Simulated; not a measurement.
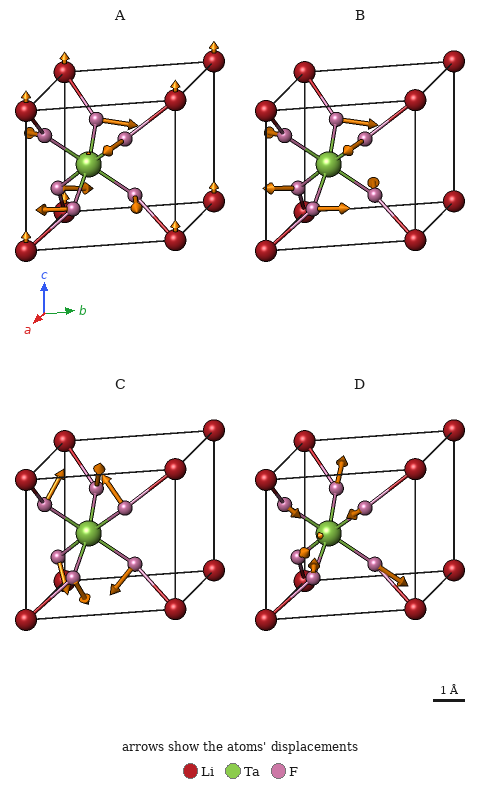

Four optical modes of crystalline LiTaF6 (a generated structure) at the zone centre, in no order (one member of each degenerate set). The orange arrows are the displacements of the atoms (eigenvector over the root of the mass), of arbitrary overall length and sign. Style: ball-and-stick. Shown: the cell of the calculation, slightly off an axis.

Theory: DFT PBE, scalar-relativistic, plane waves, PAW. Settings: plane-wave cutoff 420 eV; k-point mesh 6 × 6 × 6; occupations fixed; no spin polarisation.

Frequencies are those without the non-analytic (LO–TO) term.

### Order them from the lowest to the highest frequency (imaginary ones first).

A (117 cm⁻¹), B (175 cm⁻¹), C (310 cm⁻¹), D (523 cm⁻¹). A, non-degenerate: The kinetic energy is shared as F 98 %, Ta 1 %, Li 1 %. B, non-degenerate: The Li and Ta atoms stay at rest; atoms of one kind move against one another, with no net shift of their sublattice. C, non-degenerate: The Li and Ta atoms stay at rest; atoms of one kind move against one another, with no net shift of their sublattice; it mainly bends the F–Li, F–Ta bonds. D, doubly degenerate: Of the bonds it mainly stretches F–Ta, some lengthening while others shorten; the kinetic energy is shared as F 90 %, Ta 10 %.

Time and hardware: the PBE phonon run behind this took 9.6 min of wall time on 4 threads of Arm Neoverse V1, with a peak memory of 1.9 GiB. Command: `dft run input.yaml --threads 4 --pin off --max-ram 8192MiB --backend cpu --events-out ev --progress --plain --runs-dir out`. The host was shared, so the time is rough. The program was a development build.
